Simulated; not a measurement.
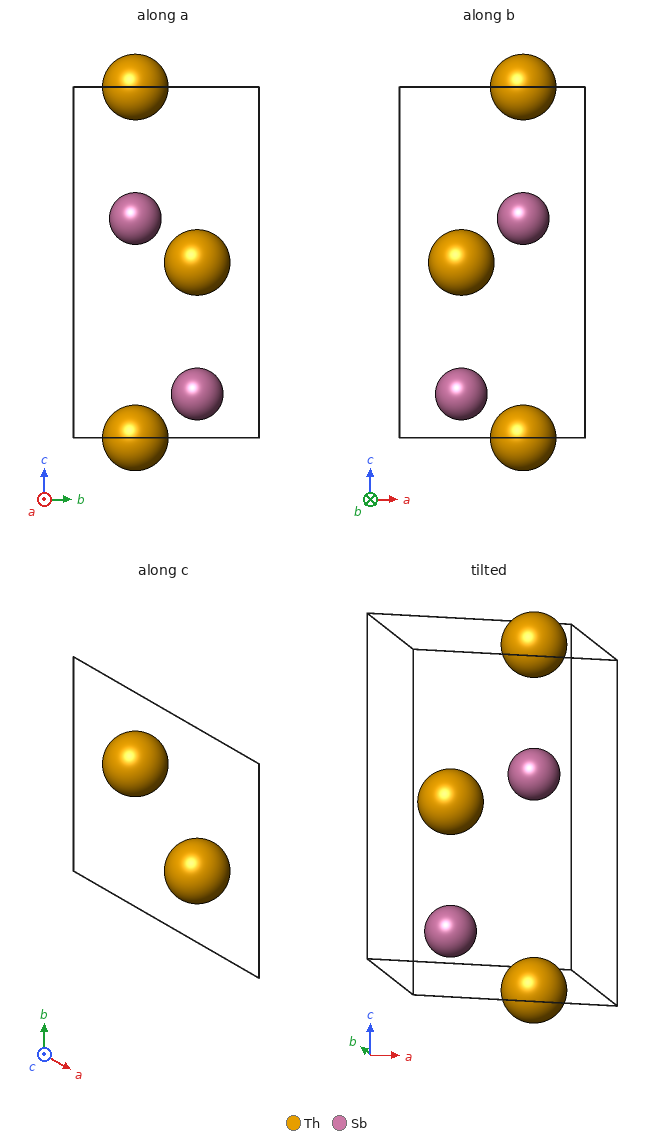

Crystal structure, spheres-only style, seen along the a axis, along the b axis, along the c axis and slightly off an axis. The frame is the conventional unit cell; atoms at its boundary are shown with their periodic copies.

Lattice parameters: a = 5.2916 Å, b = 5.2916 Å, c = 8.6663 Å, α = 90.000°, β = 90.000°, γ = 120.000°.

Put the structure into a CIF with its space group and independent sites.

```cif
data_structure
_symmetry_space_group_name_H-M 'P 63 m c'
_symmetry_Int_Tables_number 186
_cell_length_a 5.2916
_cell_length_b 5.2916
_cell_length_c 8.6663
_cell_angle_alpha 90.000
_cell_angle_beta 90.000
_cell_angle_gamma 120.000
_cell_volume 210.15
loop_
_atom_site_label
_atom_site_type_symbol
_atom_site_symmetry_multiplicity
_atom_site_Wyckoff_symbol
_atom_site_fract_x
_atom_site_fract_y
_atom_site_fract_z
_atom_site_occupancy
Th1 Th 2 b 0.6667 0.3333 0.0000 1
Sb1 Sb 2 b 0.6667 0.3333 0.6252 1
```

It goes back to a structure type filled with these elements by a generator (whether the compound takes this form wasn't checked). Earlier steps of the study may have refined or changed the cell and positions. The program was used for an electronic-structure calculation on it.

At this level of theory the cell isn't at rest (stretched, at -7 GPa), so its distances can differ from those at equilibrium, the more so the softer the solid.

Time and hardware: the PBEsol single point behind this (4 atoms in its input) needed 3.1 s of wall time on 4 threads of Intel Xeon Platinum 8259CL (Skylake/Cascade Lake). Launch command: `dft run input.yaml --threads 4 --pin off --max-ram 8192MiB --backend cpu --events-out ev --progress --plain --runs-dir out`. The host was shared with other jobs. The program was a development build.
